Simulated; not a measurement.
**Band-structure calculation, with input and output: BN**

- system: BN (I-4m2, 2 atoms in the cell)
- method: DFT, r2SCAN, plane waves, PAW, no spin polarisation

The structure was built on a prototype by a generator. The geometry comes from this level: r2SCAN (a point of a series of strains). It belongs to a series of runs on one base structure; here: uniaxial_z strain +1.0%. Figures and captions count atoms from 1; the log counts them from 0 in places.

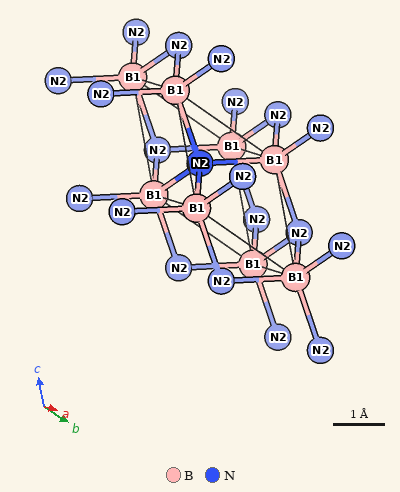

Figure 1. The input geometry (ball-and-stick view of the reduced cell, seen slightly off an axis; neighbours outside the cell are drawn fainter; atoms are numbered from 1 in the order of the input). Near neighbours in the crystal (not all of them lie inside the picture): B has 4 N at 1.57 Å; N has 4 B at 1.57 Å.

Summary:

```csv
quantity,value
outcome,converged
space group (tolerance 0.01 Å),I-4m2 (119)
electrons treated,8
free energy,−544.0036 eV
Fermi energy,10.955 eV
gap on the k-point mesh,4.90 eV
pressure,−3.80 GPa
largest force (length of the vector),under 0.001 eV/Å
hardware,"2 threads of AMD EPYC (Zen 3), 1656 GiB of memory available, shared host"
wall time,1.9 s (CPU time 3.5 s)
peak memory,0.47 GiB
```

The input:
```yaml
crystal:
  lattice:
    - [0.0, 1.804825465, 1.8228737197]
    - [1.804825465, 0.0, 1.8228737197]
    - [1.804825465, 1.804825465, 0.0]
  atoms:
    - { symbol: B, position: [0.0, 0.0, 0.0] }
    - { symbol: "N", position: [0.25, 0.25, 0.25] }
kpoints:
  mp_grid: { grid: [12, 12, 12] }
  band_path:
    path:
      - [0.0, 0.0, 0.0]
      - [-0.5, -0.5, 0.0]
      - [-0.375, -0.375, 0.25]
      - [-0.375, 0.0, 0.375]
      - [0.0, 0.0, 0.5]
      - [-0.5, -0.25, 0.25]
      - [0.0, 0.5, 0.5]
    npoints: 1
hamiltonian:
  xc: r2scan
scf:
  occupations: { method: fixed }
  n_extra_bands: 4
output:
  forces: true
  stress: true
  eigenvalues: true
  write_density: true
  write_potential: true
  elf: true
  volumetric_format: npy
```

Run as:
```bash
dft run input.yaml --threads 2 --pin off --max-ram 29491MiB --backend cpu --events-out ev --progress --plain --runs-dir out
```

Output:
```
scf.n_extra_bands = 4 over 4 filled bands (N_el = 8.0): the run solves 8 bands
Engine: dft, x86_64-unknown-linux-gnu
Pseudopotentials: kind: paw
Pseudopotential: B, paw, valence charge 3, recommended cutoff 500 eV (meta_gga), B.paw
Pseudopotential: N, paw, valence charge 5, recommended cutoff 500 eV (meta_gga), N.paw
Functional definition: r2SCAN
  parameter k0 = 0.174
  parameter k1 = 0.065
  parameter a1 = 4.9479
  exchange = r2scan_x(k0 = k0, k1 = k1, a1 = a1)
  correlation = r2scan_c
Crystal: 2 atoms, lattice volume = 11.876 Å³
Basis set: ecut = 500 eV, 315 PW (Γ), exchange–correlation on 80×80×80 points (64 copies of the dense FFT grid, shifted against one another)
Bands: 8, of which v1, the nominal top of the filled ones, is band 4 counted from 1 (3 counted from 0)
Symmetry: 8 space group operations
Space group: I-4m2 (ITA 119), of the structure as read, at distance tolerance 2.3e-5 Å
k-points: 163 of 1728 (time reversal used)
Non-local potential: B, projectors of the file, l = 0: 2, l = 1: 2, l = 2: 1
Non-local potential: N, projectors of the file, l = 0: 2, l = 1: 2, l = 2: 1
PAW form: soft (Blöchl's): semilocal exchange-correlation on the pseudo side does not see the compensation charge
PAW frozen core: B, regenerated for the run's functional (the file was generated under x = pbe(κ = 0.804, μ = 0.2195149727645171), c = pbe(β = 0.06672455060314922))
PAW frozen core: N, regenerated for the run's functional (the file was generated under x = pbe(κ = 0.804, μ = 0.2195149727645171), c = pbe(β = 0.06672455060314922))
PAW one-centre angular grid: B, 302 points (default); XC on 160 Gauss nodes
PAW one-centre angular grid: N, 302 points (default); XC on 160 Gauss nodes
Initial density: superposition of atomic densities (neutral atoms: chi_scale 0, normalization atom), corrected by the library's trained network
Initial wavefunctions: pseudopotential atomic-orbital guess
Functional: x = r2scan, c = r2scan; τ floored in thin density (d = 2e-4 eV/Å³)
SCF iter   1: F=—  HF=-543.912665 eV  |F-HF|=—  |Δ(HF+E_count)|=         —  Δρ=1.18e-2  dr2=1.26e-2  dr2_τ=3.20e-1  ethr=1.77e-3  ⟨swp⟩=4.0  Hψ=7503  notcnv=0  defer=247
preconditioner: auto → none  [insulator: Δε(μ)=4.845 eV  Ē_g=21.233 eV  n_scr=0 (ndim 8)  ℏωp=30.5 eV  f_vac=0.000  ε∞_Penn≈3.1]
SCF iter   2: F=—  HF=-544.003364 eV  |F-HF|=—  |Δ(HF+E_count)|=   9.07e-2  Δρ=6.49e-3  dr2=1.83e-3  dr2_τ=2.41e-4  ethr=1.57e-4  ⟨swp⟩=2.0  Hψ=3601  notcnv=0  defer=311
SCF iter   3: F=—  HF=-544.003618 eV  |F-HF|=—  |Δ(HF+E_count)|=   2.54e-4  Δρ=1.69e-3  dr2=1.25e-4  dr2_τ=2.97e-5  ethr=2.28e-5  ⟨swp⟩=2.9  Hψ=1952  notcnv=0  defer=322
SCF iter   4: F=—  HF=-544.003634 eV  |F-HF|=—  |Δ(HF+E_count)|=   1.63e-5  Δρ=1.70e-4  dr2=1.88e-6  dr2_τ=1.92e-7  ethr=1.56e-6  ⟨swp⟩=2.9  Hψ=2178  notcnv=0  defer=324
SCF iter   5: F=—  HF=-544.003634 eV  |F-HF|=—  |Δ(HF+E_count)|=   3.94e-7  Δρ=6.58e-5  dr2=4.17e-7  dr2_τ=1.87e-8  ethr=2.35e-8  ⟨swp⟩=2.6  Hψ=1949  notcnv=0
SCF iter   6: F=-544.003634 eV  HF=-544.003634 eV  |F-HF|=3.31e-9  |Δ(HF+E_count)|=   1.18e-8  Δρ=1.18e-5  dr2=1.22e-8  dr2_τ=2.72e-10  ethr=1.25e-9  ⟨swp⟩=9.6  Hψ=9089  notcnv=0
SCF 1 converged in 6 iterations: F = -544.003634 eV  dr2 = 1.22e-8
  greatest PAW one-centre occupation: 0.796 electrons in one spin orbital (limit 2), on the N atom at site 1 (counted from 0), in its partial waves of l = 0
```

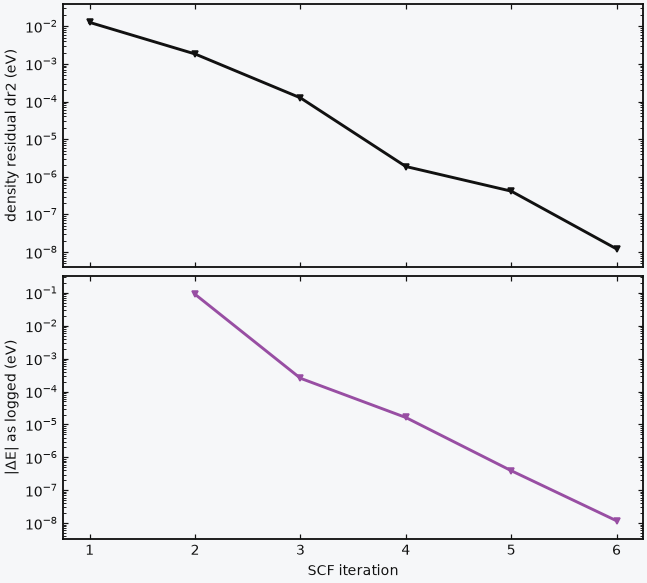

Figure 2. Convergence of the self-consistent field: density residual dr2 and size of the energy change against the SCF iteration. The residual falls at every step.

```
NSCF: frozen V_eff on 7 k-points
SCF converged after 6 iterations
Free energy (F): -544.003634 eV
Harris-Foulkes:  -544.003634 eV  (|F-HF|=3.31e-9)
Internal energy: -544.003634 eV  (E = F + TS)
E sigma→0 (E₀):  -544.003634 eV
Fermi energy:    10.954615 eV
--- Per-component energies (eV) ---
  E_band       = 21.461994
  E_kinetic    = 185.565909
  E_local      = -175.723119  (includes V_loc(G=0)·N_el)
  E_nonlocal   = 55.797725
  E_hartree    = 49.772377
  E_xc         = -92.217587
  E_vxc        = -127.629978  (∫ρ·V_xc dr)
  E_paw        = -209.418889  (= ΣΔE_a)
  E_vpaw       = -23.085005  (= ΣTr[D̂ρ^β])
  E_aug_tail   = 0.000019  (compensation charges beyond the density's cutoff)
  E_vtau       = 6.992943  (kinetic-family band-sum trace: ∫τ·v_τ [+ j·A + Jᵃ·Aᵃ] dr)
  E_ewald      = -357.732063
  E_core_change = -0.048007  (= ΣΔE_core)
  E_smearing   = -0.000000  (= −TS)
  E_closure    = -0.000000  (closes the sum)
  Σ components = -544.003634   (vs F -544.003634, Δ=0.00e0)
--- Forces (eV/Å), atoms counted from 1 ---
  atom   1  B      0.00000000    -0.00000000    -0.00000000
  atom   2  N     -0.00000000     0.00000000     0.00000000
  max |Σ_I F_I| component: 3.61e-16 eV/Å
--- Stress (GPa, compression-positive) ---
       -1.644388       0.000000       0.000000
       -0.000000      -1.644388       0.000000
        0.000000       0.000000      -8.119733
  P = ⅓ Tr σ = -3.8028 GPa (-38.028 kbar)
--- Band table (eV; the first three rows and the last of 163) ---
  k-point 0: bands = ["-10.3039", "10.8532", "10.9546", "10.9546", "20.4352", "20.4352", "20.5069", "21.8446"]
  k-point 1: bands = ["-10.1298", "9.9702", "10.7010", "10.7742", "20.6357", "20.7218", "20.7871", "22.4548"]
  k-point 2: bands = ["-9.6147", "7.7889", "10.2381", "10.3331", "20.9192", "21.3940", "21.4325", "23.9057"]
  k-point 162: bands = ["-4.7050", "1.5424", "5.9504", "5.9504", "16.0292", "20.8825", "30.1029", "30.1029"]
```

File bands.tsv:
```
# k_distance	band_0	band_1	band_2	band_3	band_4	band_5	band_6	band_7
# fermi_ev = 10.954615
# lock_threshold_ev = 1e-6
# [0, 0, 0] at k_distance = 0.000000
# [-0.5, -0.5, 0] at k_distance = 1.723429
# [-0.375, -0.375, 0.25] at k_distance = 2.338846
# [-0.375, 0, 0.375] at k_distance = 3.403028
# [0, 0, 0.5] at k_distance = 4.467210
# [-0.5, -0.25, 0.25] at k_distance = 5.691967
# [0, 0.5, 0.5] at k_distance = 7.622688
# levels_relative_to = fermi_ev
# free_energy_ev = -544.003634
# largest_residual_norms_ev = 2.749e-4 2.647e-4 3.311e-4 4.744e-4 8.212e-4 8.599e-4 1.175e-3 1.289e-3
0.000000	-21.258512	-0.101444	0.000000	0.000000	9.480555	9.480555	9.552252	10.889961
1.723429	-15.659659	-9.412220	-5.004233	-5.004233	5.074549	9.927839	19.148261	19.148261
2.338846	-15.557317	-8.582375	-7.875183	-4.146090	7.602824	13.772179	16.884264	17.779893
3.403028	-15.500075	-8.475121	-7.878272	-4.287116	7.400202	13.520509	16.875013	17.793787
4.467210	-16.992558	-11.058356	-2.115503	-1.956036	10.619469	11.426546	11.499649	16.312446
5.691967	-15.309773	-7.994541	-7.187739	-6.667500	10.341277	14.254415	15.381957	15.600822
7.622688	-15.544157	-9.265301	-5.145870	-5.140260	4.898169	9.686245	19.092315	19.249216
```

File rho_z.tsv:
```
# z_ang	rho[e/angstrom^3]
# format = dft-planar-average/11
# lattice	0.000000000	1.804825465	1.822873720
# lattice	1.804825465	0.000000000	1.822873720
# lattice	1.804825465	1.804825465	0.000000000
# sites	2
# site	5	0.000000000	0.000000000	0.000000000
# site	7	0.902412732	0.902412732	0.911436860
0.000000	7.213720e-1
0.127620	8.764418e-1
0.255241	1.018495e0
0.382861	1.113284e0
0.510482	1.140636e0
0.638102	1.104350e0
0.765723	1.023908e0
0.893343	9.157990e-1
1.020963	7.883445e-1
1.148584	6.535409e-1
1.276204	5.307494e-1
1.403825	4.347687e-1
1.531445	3.688689e-1
1.659066	3.303999e-1
1.786686	3.163542e-1
1.914306	3.238697e-1
2.041927	3.513769e-1
2.169547	4.006756e-1
2.297168	4.763749e-1
2.424788	5.833499e-1
```

File v_z.tsv:
```
# z_ang	v_es[eV]	v_tot[eV]
# format = dft-planar-average/11
# xc	r2scan
# density_cutoff_ev	2000
# datasets	B=:simpson_from_first_knot:soft:shift=0	N=:simpson_from_first_knot:soft:shift=0
# lattice	0.000000000	1.804825465	1.822873720
# lattice	1.804825465	0.000000000	1.822873720
# lattice	1.804825465	1.804825465	0.000000000
# sites	2
# site	5	0.000000000	0.000000000	0.000000000
# site	7	0.902412732	0.902412732	0.911436860
0.000000	-3.895391e0	-1.887228e1
0.127620	-5.581924e0	-2.142220e1
0.255241	-6.558939e0	-2.288099e1
0.382861	-6.626943e0	-2.306446e1
0.510482	-5.733392e0	-2.211256e1
0.638102	-4.025871e0	-2.006571e1
0.765723	-1.775055e0	-1.723419e1
0.893343	7.848941e-1	-1.405159e1
1.020963	3.519056e0	-1.056035e1
1.148584	6.277370e0	-6.869942e0
1.276204	8.734269e0	-3.456985e0
1.403825	1.047303e1	-8.985557e-1
1.531445	1.122441e1	3.799930e-1
1.659066	1.092422e1	3.873592e-1
1.786686	9.736467e0	-6.309191e-1
1.914306	7.815516e0	-2.694547e0
2.041927	5.385274e0	-5.599015e0
2.169547	2.882074e0	-8.856737e0
2.297168	5.218207e-1	-1.228237e1
2.424788	-1.769875e0	-1.571932e1
```

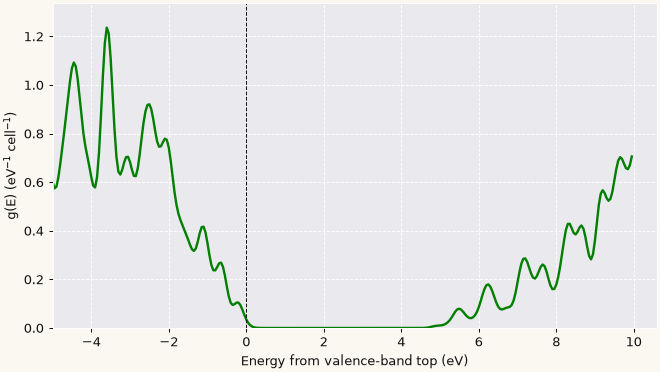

Figure 3. Density of states (the curve is built from the levels of the k mesh with Gaussians 0.3 eV wide, which also blur the band edges), with energies from the valence-band top. There is a gap of 4.90 eV on the k-point mesh. Small ripples come from the finite k-point mesh.

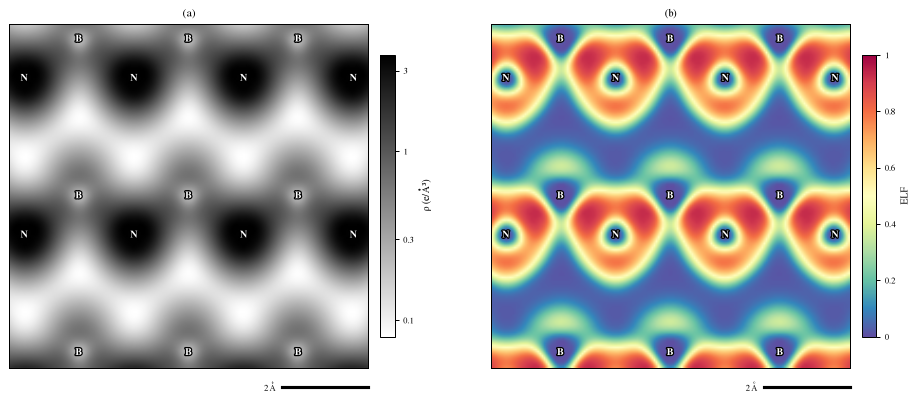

Figure 4. (a) valence electron density; (b) electron localisation function on the (100) plane of the conventional cell. The section cuts through B and N sites. Away from the nuclei the density in this plane falls to 0.08 e/Å³ at its lowest. The fields are those of the smooth PAW valence density.

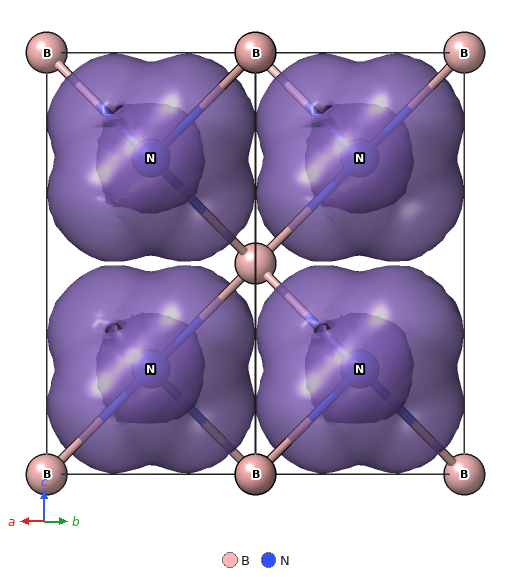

Figure 5. Isosurface of the electron localisation function at 0.7 (purple), seen along [110]. Only the valence region is drawn (cores and ρ < 0.01 e/Å³ removed). Sticks mark near contacts. The outline is the cell set on symmetry axes. Values along some short contacts: B–N (1.57 Å): the ELF peaks at about 0.95 between the atoms, which marks a shared but strongly polarised pair.
